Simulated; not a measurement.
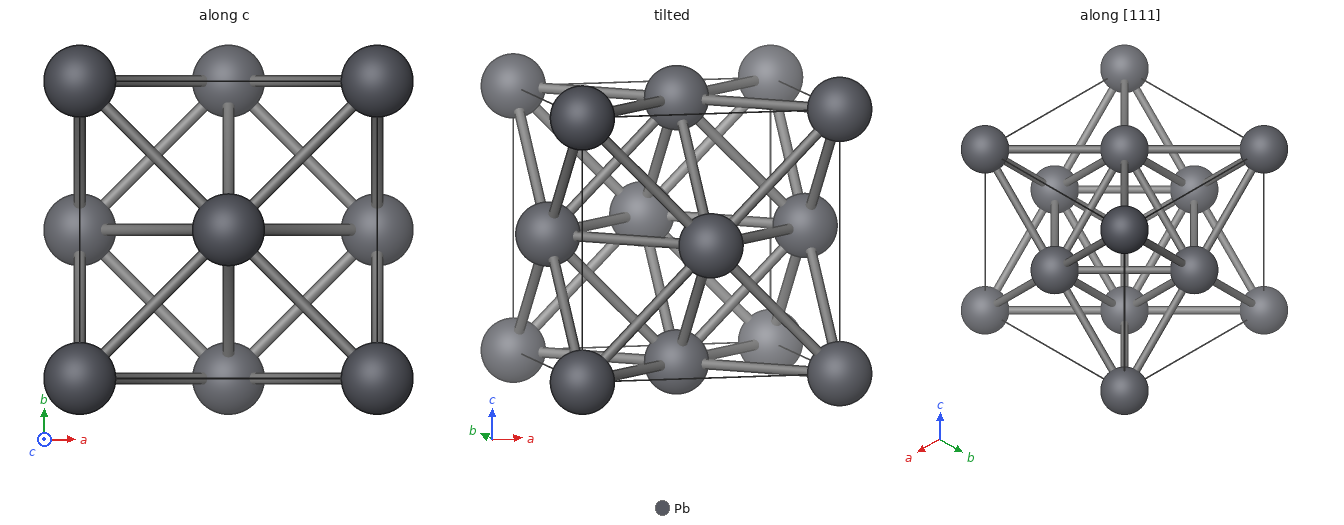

Structure drawing (ball-and-stick), viewed along the c axis, slightly off an axis and along [111]. The box is the conventional unit cell; atoms on or close to its faces, edges and corners are drawn wherever they repeat.

Lattice parameters: a = 4.879 Å, b = 4.879 Å, c = 4.879 Å, α = 90.00°, β = 90.00°, γ = 90.00°.

Sticks mark Pb–Pb up to 3.56 Å (cut-off distances).

Q: What is the number of atoms per cell?

A: 4 (lead), counting shared atoms by their share.

Q: What kind of lattice is this?

A: Face-centred cubic.

Q: Which space group does it belong to?

A: Fm-3m (No. 225), with Pb on 4a.

Q: To which structure type does it belong?

A: Face-centred cubic (Cu type).

Q: What extended units do the bonds make?

A: The bonds build a three-dimensional framework.

The initial geometry was the standard structure of this element. The cell was then set to another volume. It was run through an electronic-structure code as a DFT input.

Run time: the LDA single point behind this needed 0.54 s of wall time on 4 threads (processor not recorded). The program was a development build.
